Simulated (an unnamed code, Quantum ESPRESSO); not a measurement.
**ZrO2 in the fluorite structure: trends of the computed U**

Linear response gives U from how a shell's filling answers a small shift of its potential. The runs below do this for ZrO2 in the fluorite structure.

Program: Quantum ESPRESSO 7.5. Level of theory: functionals named at each step; plane waves, U on orthogonalised atomic orbitals unless named otherwise, collinear spin, no spin–orbit coupling. Results are calculated unless marked as measured.

## (1) Starting point

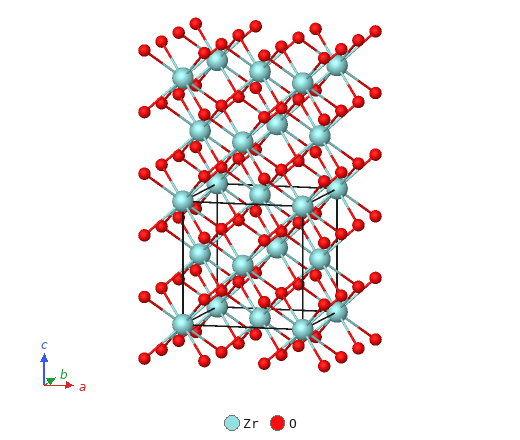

Start, viewed slightly off an axis; zirconium light teal, oxygen red. 1×1×2 cells are drawn. This picture shows the conventional cell, with its axes. Some periodic images of atoms are drawn too.

Coordinates:

```cif
data_structure
_symmetry_space_group_name_H-M 'P 1'
_symmetry_Int_Tables_number 1
_cell_length_a 3.5809
_cell_length_b 3.5809
_cell_length_c 3.5809
_cell_angle_alpha 60.000
_cell_angle_beta 60.000
_cell_angle_gamma 60.000
_cell_volume 32.47
loop_
_atom_site_label
_atom_site_type_symbol
_atom_site_fract_x
_atom_site_fract_y
_atom_site_fract_z
_atom_site_occupancy
Zr1 Zr 0.00000 0.00000 0.00000 1
O2 O 0.25000 0.25000 0.25000 1
O3 O 0.75000 0.75000 0.75000 1
```

This cell was built for the study (fluorite prototype, lattice typed by the model), not taken from an experiment.

The parent cell was relaxed beforehand in the unnamed code under PBEsol, from parallel moments.

## (2) The magnetic state

The response depends on the magnetic state, so a state is chosen first, with a typed U.

One start converged, under PBEsol with U = 2.7 eV on Zr d, ortho-atomic projectors, Quantum ESPRESSO with GBRV potentials.

pw.in

```
&control
  calculation = 'scf'
  prefix = 'pw'
  outdir = './tmp/'
  pseudo_dir = './pseudo/'
  verbosity = 'low'
/
&system
  ibrav = 0
  nat = 3
  ntyp = 2
  ecutwfc = 45
  ecutrho = 360
  nbnd = 18
  occupations = 'smearing'
  smearing = 'fd'
  degauss = 0.00367493
  nspin = 2
  starting_magnetization(1) = 0.0833
/
&electrons
  conv_thr = 7.5e-09
  electron_maxstep = 120
  mixing_beta = 0.3
  mixing_mode = 'plain'
/
ATOMIC_SPECIES
  Zr 91.2240 Zr.upf
  O 15.9990 O.upf
CELL_PARAMETERS angstrom
  0.00000000 2.53204862 2.53204862
  2.53204862 0.00000000 2.53204862
  2.53204862 2.53204862 0.00000000
ATOMIC_POSITIONS crystal
  Zr 0.00000000 0.00000000 0.00000000
  O 0.25000000 0.25000000 0.25000000
  O 0.75000000 0.75000000 0.75000000
K_POINTS automatic
  7 7 7 0 0 0
HUBBARD {ortho-atomic}
U Zr-4d 2.7
```

The run is started by

```console
OMP_NUM_THREADS=1 mpirun -n 4 pw.x -nk 4 -in pw.in > pw.out
```

The program printed:

```text
Program PWSCF v.7.5 starts
[...]
unit-cell volume          =     219.1002 (a.u.)^3
     number of atoms/cell      =            3
[...]
number of electrons       =        24.00
     number of Kohn-Sham states=           18
     kinetic-energy cutoff     =      45.0000  Ry
     charge density cutoff     =     360.0000  Ry
     scf convergence threshold =      7.5E-09
[...]
Exchange-correlation= SLA  PW   PSX  PSC
[...]
Hubbard projectors: ortho-atomic
     Hubbard parameters of DFT+U (Dudarev formulation) in eV:
[...]
atomic species   magnetization
[...]
48 Sym. Ops., with inversion, found
[...]
number of k points=    20  Fermi-Dirac smearing, width (Ry)=  0.0037
[...]
Number of occupied Hubbard levels =    2.0000
     Atomic wfc used for Hubbard projectors are orthogonalized
[...]
iteration #  1     ecut=    45.00 Ry     beta= 0.30
[...]
Number of occupied Hubbard levels =    1.2688
[...]
total energy              =    -163.72597729 Ry
     estimated scf accuracy    <       1.17395834 Ry
     total magnetization       =    -0.00 Bohr mag/cell
     absolute magnetization    =     0.19 Bohr mag/cell
     iteration #  2     ecut=    45.00 Ry     beta= 0.30
[...]
total energy              =    -163.89055293 Ry
     estimated scf accuracy    <       0.05212746 Ry
[...]
k = 0.4041 0.2020 0.0000 (  1109 PWs)   bands (ev):
[...]
------ SPIN DOWN ----------
          k = 0.0000 0.0000 0.0000 (  1139 PWs)   bands (ev):
[...]
k = 0.4041 0.2020-0.2020 (  1123 PWs)   bands (ev):
[...]
k = 0.5051 0.1010-0.1010 (  1106 PWs)   bands (ev):
[...]
k = 0.6061-0.0000 0.0000 (  1110 PWs)   bands (ev):
[...]
k = 0.4041 0.2020 0.0000 (  1109 PWs)   bands (ev):
[...]
k =-0.2020-0.4041 0.6061 (  1121 PWs)   bands (ev):
[...]
k =-0.1010-0.5051 0.7071 (  1118 PWs)   bands (ev):
[...]
20.3599  24.3051
          k = 0.0000-0.4041 0.6061 (  1126 PWs)   bands (ev):
   -35.7182 -14.1427 -14.0556 -13.7856  -3.8132  -3.6337   7.5900   8.2228
     9.9075  10.1742  11.3828  12.2282  17.3271  17.8591  19.1833  19.4040
    20.4427  24.3542
     the Fermi energy is    14.1316 ev
!    total energy              =    -163.90055376 Ry
     estimated scf accuracy    <          2.4E-09 Ry
     smearing contrib. (-TS)   =      -0.00000000 Ry
     internal energy E=F+TS    =    -163.90055376 Ry
     The total energy is F=E-TS. E is the sum of the following terms:
     one-electron contribution =     -22.72029737 Ry
     hartree contribution      =      26.79312129 Ry
     xc contribution           =     -32.31118143 Ry
     ewald contribution        =    -135.81834473 Ry
     Hubbard energy            =       0.15614847 Ry
     total magnetization       =    -0.00 Bohr mag/cell
     absolute magnetization    =     0.00 Bohr mag/cell
     convergence has been achieved in  11 iterations
=------------------------------------------------------------------------------=
   JOB DONE.
=------------------------------------------------------------------------------=
```

The job ended after 6.2 s (4 MPI ranks of Arm Neoverse V1, shared host; peak memory 0.35 GiB; 25 s of CPU time).

No atom keeps a moment above 0.05 μB.

## (3) Reference state for the response (PBEsol, q = 0 alone, QE, GBRV)

The response needs a tightly converged ground state with the Hubbard machinery on and a vanishing or chosen U.

The potential files are GBRV's for PBEsol; pw.x takes the functional from them.

Edit pw.in of step 2 so:

```diff
@@ -14,2 +14,3 @@
   nbnd = 18
+  force_symmorphic = .true.
   occupations = 'smearing'
@@ -17,7 +18,5 @@
   degauss = 0.00367493
-  nspin = 2
-  starting_magnetization(1) = 0.0833
 /
 &electrons
-  conv_thr = 7.5e-09
+  conv_thr = 7.5e-12
   electron_maxstep = 120
@@ -38,4 +37,4 @@
 K_POINTS automatic
-  7 7 7 0 0 0
+  6 6 6 0 0 0
 HUBBARD {ortho-atomic}
-U Zr-4d 2.7
+U Zr-4d 1e-08
```

The program printed:

```text
[banner, memory and clock lines left out]
Program PWSCF v.7.5 starts
[...]
unit-cell volume          =     219.1002 (a.u.)^3
     number of atoms/cell      =            3
[...]
number of electrons       =        24.00
     number of Kohn-Sham states=           18
     kinetic-energy cutoff     =      45.0000  Ry
     charge density cutoff     =     360.0000  Ry
     scf convergence threshold =      7.5E-12
[...]
Exchange-correlation= SLA  PW   PSX  PSC
[...]
Hubbard projectors: ortho-atomic
     Hubbard parameters of DFT+U (Dudarev formulation) in eV:
[...]
48 Sym. Ops., with inversion, found
[...]
number of k points=    16  Fermi-Dirac smearing, width (Ry)=  0.0037
[...]
Number of occupied Hubbard levels =    2.0000
     Atomic wfc used for Hubbard projectors are orthogonalized
[...]
iteration #  1     ecut=    45.00 Ry     beta= 0.30
[...]
Number of occupied Hubbard levels =    1.3801
[...]
total energy              =    -163.89480551 Ry
     estimated scf accuracy    <       1.05298632 Ry
     iteration #  2     ecut=    45.00 Ry     beta= 0.30
[...]
total energy              =    -164.05962502 Ry
     estimated scf accuracy    <       0.02954243 Ry
     iteration #  3     ecut=    45.00 Ry     beta= 0.30
[...]
total energy              =    -164.05974685 Ry
     estimated scf accuracy    <       0.01217388 Ry
[...]
21.0808  21.7809
          k =-0.3536-0.3536 0.3536 (  1104 PWs)   bands (ev):
[...]
k = 0.2357 0.0000-0.0000 (  1130 PWs)   bands (ev):
[...]
k = 0.3536 0.1179-0.1179 (  1115 PWs)   bands (ev):
[...]
k =-0.2357-0.4714 0.4714 (  1115 PWs)   bands (ev):
[...]
k =-0.1179-0.3536 0.3536 (  1120 PWs)   bands (ev):
[...]
k = 0.0000-0.2357 0.2357 (  1111 PWs)   bands (ev):
[...]
k = 0.4714 0.0000-0.0000 (  1110 PWs)   bands (ev):
[...]
k =-0.1179-0.5893 0.5893 (  1114 PWs)   bands (ev):
[...]
k =-0.0000-0.4714 0.4714 (  1125 PWs)   bands (ev):
[...]
k =-0.7071 0.0000 0.0000 (  1106 PWs)   bands (ev):
[...]
k =-0.2357-0.4714 0.7071 (  1109 PWs)   bands (ev):
[...]
k =-0.1179-0.3536 0.5893 (  1120 PWs)   bands (ev):
[...]
20.1972  23.7024
          k =-0.7071 0.2357 0.0000 (  1126 PWs)   bands (ev):
   -35.4551 -14.0474 -13.7412 -13.5800  -4.1927  -3.7615   6.8630   8.2807
     9.5323  10.3617  10.9181  12.2117  16.5806  17.0934  18.5259  19.1799
    19.9006  24.8665
     the Fermi energy is    14.6568 ev
!    total energy              =    -164.06051255 Ry
     estimated scf accuracy    <          3.1E-12 Ry
     smearing contrib. (-TS)   =      -0.00000000 Ry
     internal energy E=F+TS    =    -164.06051255 Ry
     The total energy is F=E-TS. E is the sum of the following terms:
     one-electron contribution =     -22.68156158 Ry
     hartree contribution      =      26.72726284 Ry
     xc contribution           =     -32.28786908 Ry
     ewald contribution        =    -135.81834473 Ry
     Hubbard energy            =       0.00000000 Ry
     convergence has been achieved in  12 iterations
```

Wall time 3.5 s (4 MPI ranks); peak memory 0.31 GiB.

This step gave:

```yaml
final_state: non-magnetic
```

## (4) Reference state for the response, fixed occupations (PBEsol, q = 0 alone, QE, GBRV)

hp.x divides by the density of states at the Fermi energy when occupations are smeared, so a state with whole occupations is run again with fixed ones.

Edit pw.in of step 3 so:

```diff
@@ -15,5 +15,3 @@
   force_symmorphic = .true.
-  occupations = 'smearing'
-  smearing = 'fd'
-  degauss = 0.00367493
+  occupations = 'fixed'
 /
@@ -24,2 +22,4 @@
   mixing_mode = 'plain'
+  startingpot = 'file'
+  startingwfc = 'file'
 /
```

The program printed:

```text
[banner, memory and clock lines left out]
Program PWSCF v.7.5 starts
[...]
unit-cell volume          =     219.1002 (a.u.)^3
     number of atoms/cell      =            3
[...]
number of electrons       =        24.00
     number of Kohn-Sham states=           18
     kinetic-energy cutoff     =      45.0000  Ry
     charge density cutoff     =     360.0000  Ry
     scf convergence threshold =      7.5E-12
[...]
Exchange-correlation= SLA  PW   PSX  PSC
[...]
Hubbard projectors: ortho-atomic
     Hubbard parameters of DFT+U (Dudarev formulation) in eV:
[...]
48 Sym. Ops., with inversion, found
[...]
number of k points=    16
[...]
Number of occupied Hubbard levels =    2.1504
     Atomic wfc used for Hubbard projectors are orthogonalized
[...]
iteration #  1     ecut=    45.00 Ry     beta= 0.30
[...]
Number of occupied Hubbard levels =    2.1504
[...]
End of self-consistent calculation
     =================== HUBBARD OCCUPATIONS ===================
     ------------------------ ATOM    1 ------------------------
     Tr[ns(  1)] =   2.15044
     eigenvalues:
       0.139  0.139  0.265  0.265  0.265
     eigenvectors (columns):
      -0.620 -0.785  0.000 -0.000  0.000
      -0.000  0.000 -0.283 -0.322 -0.903
[...]
occupation matrix ns (before diag.):
[...]
0.000  0.000  0.000  0.139 -0.000
       0.000  0.000  0.000 -0.000  0.265
     Number of occupied Hubbard levels =    2.1504
[...]
21.5631  21.5631
          k = 0.2357 0.2357-0.2357 (  1131 PWs)   bands (ev):
[...]
21.0808  21.7809
          k =-0.3536-0.3536 0.3536 (  1104 PWs)   bands (ev):
[...]
k = 0.2357 0.0000-0.0000 (  1130 PWs)   bands (ev):
[...]
k = 0.3536 0.1179-0.1179 (  1115 PWs)   bands (ev):
[...]
k =-0.2357-0.4714 0.4714 (  1115 PWs)   bands (ev):
[...]
k =-0.1179-0.3536 0.3536 (  1120 PWs)   bands (ev):
[...]
k = 0.0000-0.2357 0.2357 (  1111 PWs)   bands (ev):
[...]
k = 0.4714 0.0000-0.0000 (  1110 PWs)   bands (ev):
[...]
k =-0.1179-0.5893 0.5893 (  1114 PWs)   bands (ev):
[...]
k =-0.0000-0.4714 0.4714 (  1125 PWs)   bands (ev):
[...]
k =-0.7071 0.0000 0.0000 (  1106 PWs)   bands (ev):
[...]
k =-0.2357-0.4714 0.7071 (  1109 PWs)   bands (ev):
[...]
k =-0.1179-0.3536 0.5893 (  1120 PWs)   bands (ev):
[...]
20.1972  23.7024
          k =-0.7071 0.2357 0.0000 (  1126 PWs)   bands (ev):
   -35.4551 -14.0474 -13.7412 -13.5800  -4.1927  -3.7615   6.8630   8.2807
     9.5323  10.3617  10.9181  12.2118  16.5806  17.0934  18.5259  19.1799
    19.9006  24.8665
     highest occupied, lowest unoccupied level (ev):    12.3644   15.6983
!    total energy              =    -164.06051255 Ry
     estimated scf accuracy    <          2.3E-12 Ry
     The total energy is the sum of the following terms:
     one-electron contribution =     -22.68155504 Ry
     hartree contribution      =      26.72725388 Ry
     xc contribution           =     -32.28786667 Ry
     ewald contribution        =    -135.81834473 Ry
     Hubbard energy            =       0.00000000 Ry
     convergence has been achieved in   1 iterations
```

The job ended after 1.4 s (4 MPI ranks; peak memory 0.07 GiB; 5.2 s of CPU time).

This step gave:

```
final state : non-magnetic
```

## (5) PBEsol, q = 0 alone, QE, GBRV

The cheapest recipe shifts the site in the one cell. hp.x does this by perturbation theory on a saved ground state with a vanishing U.

hp.in

```
&inputhp
  prefix = 'pw'
  outdir = './tmp/'
  nq1 = 1, nq2 = 1, nq3 = 1
  conv_thr_chi = 1.0e-06
  iverbosity = 2
/
```

The run is started by

```console
OMP_NUM_THREADS=1 mpirun -n 4 hp.x -nk 4 -in hp.in > hp.out
```

The program printed:

```text
[banner, memory and clock lines left out]
Program HP v.7.5 starts
[...]
Calculation of Hubbard parameters using the HP code based on DFPT
[...]
Exchange-correlation= PBESOL
[...]
unit-cell volume          =      219.1002 (a.u.)^3
     number of atoms/cell      =             3
[...]
Input Hubbard parameters (in eV):
[...]
The grid of q-points ( 1, 1, 1)  (  1 q-points ) :
[...]
Calculation for q #   1 = (   0.0000000   0.0000000   0.0000000 )
[...]
G cutoff =  417.5559  (  25269 G-vectors)     FFT grid: ( 45, 45, 45)
     G cutoff =  208.7779  (   8873 G-vectors)  smooth grid: ( 30, 30, 30)
[...]
Atomic wfc used for the projector on the Hubbard manifold are orthogonalized
[...]
atom #  1   q point #   1   iter #   1
      chi:   1  -0.2790871065
[...]
atom #  1   q point #   1   iter #   2
      chi:   1  -0.1497085269   residue:    0.1293785796
[...]
atom #  1   q point #   1   iter #   3
      chi:   1  -0.1555120012   residue:    0.0058034743
[...]
atom #  1   q point #   1   iter #   4
      chi:   1  -0.1529232036   residue:    0.0025887975
[...]
atom #  1   q point #   1   iter #   5
      chi:   1  -0.1526406389   residue:    0.0002825648
[...]
atom #  1   q point #   1   iter #   6
      chi:   1  -0.1526303800   residue:    0.0000102589
[...]
atom #  1   q point #   1   iter #   7
      chi:   1  -0.1526480336   residue:    0.0000176537
[...]
atom #  1   q point #   1   iter #   8
      chi:   1  -0.1526483931   residue:    0.0000003595
[...]
CONVERGENCE HAS BEEN REACHED
[...]
q #   1 =  0.000000000   0.000000000   0.000000000
     Post-processing calculation of Hubbard parameters ...
[...]
```

Wall time 7 s (4 MPI ranks); peak memory 0.32 GiB; 27 s of CPU time.

Site by site:

```
               site  electrons  χ₀ (1/eV)  χ (1/eV)  U (eV)
Zr (site 1 of hp.x)      2.150    -0.2791   -0.1526    2.97
```

For Zr the on-site elements alone give 1/χ₀ − 1/χ = 2.97 eV, and the program reports 2.97 eV from the full matrices.

U on Zr is 2.97 eV. All images of the site are shifted together here, so the value is not converged.

Spin is switched off in this run, so a non-magnetic state is imposed, not found.

## (6) SCF at the computed U (PBEsol+U (2.97 eV, computed), QE, GBRV)

A last run at the computed value shows what it does to the state.

Edit pw.in of step 4 so:

```diff
@@ -14,7 +14,8 @@
   nbnd = 18
-  force_symmorphic = .true.
-  occupations = 'fixed'
+  occupations = 'smearing'
+  smearing = 'fd'
+  degauss = 0.00367493
 /
 &electrons
-  conv_thr = 7.5e-12
+  conv_thr = 7.5e-09
   electron_maxstep = 120
@@ -22,4 +23,2 @@
   mixing_mode = 'plain'
-  startingpot = 'file'
-  startingwfc = 'file'
 /
@@ -39,2 +38,2 @@
 HUBBARD {ortho-atomic}
-U Zr-4d 1e-08
+U Zr-4d 2.97
```

The run is started by

```console
OMP_NUM_THREADS=1 mpirun -n 4 pw.x -nk 4 -in pw.in > pw.out
```

The program printed:

```text
[banner, memory and clock lines left out]
Program PWSCF v.7.5 starts
[...]
unit-cell volume          =     219.1002 (a.u.)^3
     number of atoms/cell      =            3
[...]
number of electrons       =        24.00
     number of Kohn-Sham states=           18
     kinetic-energy cutoff     =      45.0000  Ry
     charge density cutoff     =     360.0000  Ry
     scf convergence threshold =      7.5E-09
[...]
estimated scf accuracy    <          4.4E-10 Ry
     smearing contrib. (-TS)   =       0.00000000 Ry
     internal energy E=F+TS    =    -163.88497712 Ry
     The total energy is F=E-TS. E is the sum of the following terms:
     one-electron contribution =     -22.72383310 Ry
     hartree contribution      =      26.79985604 Ry
     xc contribution           =     -32.31356179 Ry
     ewald contribution        =    -135.81834473 Ry
     Hubbard energy            =       0.17090645 Ry
     convergence has been achieved in  11 iterations
[key lines of the parts left out:]
!    total energy              =    -163.88497712 Ry
the Fermi energy is    14.6386 ev
```

It took 3.3 s on 4 MPI ranks; peak memory 0.31 GiB.

This step gave:

```yaml
final_state: non-magnetic
```

## (7) Reference state for the response (PBEsol, q-mesh 2×2×2, QE, GBRV)

The response needs a tightly converged ground state with the Hubbard machinery on and a vanishing or chosen U.

Edit pw.in of step 6 so:

```diff
@@ -14,2 +14,3 @@
   nbnd = 18
+  force_symmorphic = .true.
   occupations = 'smearing'
@@ -19,3 +20,3 @@
 &electrons
-  conv_thr = 7.5e-09
+  conv_thr = 7.5e-12
   electron_maxstep = 120
@@ -38,2 +39,2 @@
 HUBBARD {ortho-atomic}
-U Zr-4d 2.97
+U Zr-4d 1e-08
```

The program printed:

```text
[banner, memory and clock lines left out]
Program PWSCF v.7.5 starts
[...]
unit-cell volume          =     219.1002 (a.u.)^3
     number of atoms/cell      =            3
[...]
number of electrons       =        24.00
     number of Kohn-Sham states=           18
     kinetic-energy cutoff     =      45.0000  Ry
     charge density cutoff     =     360.0000  Ry
     scf convergence threshold =      7.5E-12
[...]
estimated scf accuracy    <          3.1E-12 Ry
     smearing contrib. (-TS)   =      -0.00000000 Ry
     internal energy E=F+TS    =    -164.06051255 Ry
     The total energy is F=E-TS. E is the sum of the following terms:
     one-electron contribution =     -22.68156158 Ry
     hartree contribution      =      26.72726284 Ry
     xc contribution           =     -32.28786908 Ry
     ewald contribution        =    -135.81834473 Ry
     Hubbard energy            =       0.00000000 Ry
     convergence has been achieved in  12 iterations
[key lines of the parts left out:]
!    total energy              =    -164.06051255 Ry
the Fermi energy is    14.6568 ev
```

Elapsed: 3.6 s, on 4 MPI ranks; peak memory 0.31 GiB; 14 s of CPU time.

Read from the output:

```yaml
final_state: non-magnetic
```

## (8) Reference state for the response, fixed occupations (PBEsol, q-mesh 2×2×2, QE, GBRV)

hp.x divides by the density of states at the Fermi energy when occupations are smeared, so a state with whole occupations is run again with fixed ones.

Edit pw.in of step 7 so:

```diff
@@ -15,5 +15,3 @@
   force_symmorphic = .true.
-  occupations = 'smearing'
-  smearing = 'fd'
-  degauss = 0.00367493
+  occupations = 'fixed'
 /
@@ -24,2 +22,4 @@
   mixing_mode = 'plain'
+  startingpot = 'file'
+  startingwfc = 'file'
 /
```

The program printed:

```text
[banner, memory and clock lines left out]
Program PWSCF v.7.5 starts
[...]
unit-cell volume          =     219.1002 (a.u.)^3
     number of atoms/cell      =            3
[...]
number of electrons       =        24.00
     number of Kohn-Sham states=           18
     kinetic-energy cutoff     =      45.0000  Ry
     charge density cutoff     =     360.0000  Ry
     scf convergence threshold =      7.5E-12
[...]
19.9006  24.8665
     highest occupied, lowest unoccupied level (ev):    12.3644   15.6983
!    total energy              =    -164.06051255 Ry
     estimated scf accuracy    <          2.3E-12 Ry
     The total energy is the sum of the following terms:
     one-electron contribution =     -22.68155504 Ry
     hartree contribution      =      26.72725388 Ry
     xc contribution           =     -32.28786667 Ry
     ewald contribution        =    -135.81834473 Ry
     Hubbard energy            =       0.00000000 Ry
     convergence has been achieved in   1 iterations
```

Wall time 1.4 s (4 MPI ranks); peak memory 0.07 GiB; 5.2 s of CPU time.

This step gave:

| Property | Result |
| --- | --- |
| final state | non-magnetic |

[end of part 1 of 4]

[Logs and program files are shortened in this print: banners, set-up blocks, solver, clock and traceback lines can be left out without a mark of their own.]

[Logs are printed without paths, hosts, clocks, repeated set-up lines and the standing remarks that a program may print on its own settings, such as how far it seeks lower states.]

[Hosts, paths, dates, database ids (printed as entryN), source tags and the programs' standing remarks are cut or masked in the printed files.]

[Where a cell is said to come from a database of computed structures, the database is the Materials Project.]
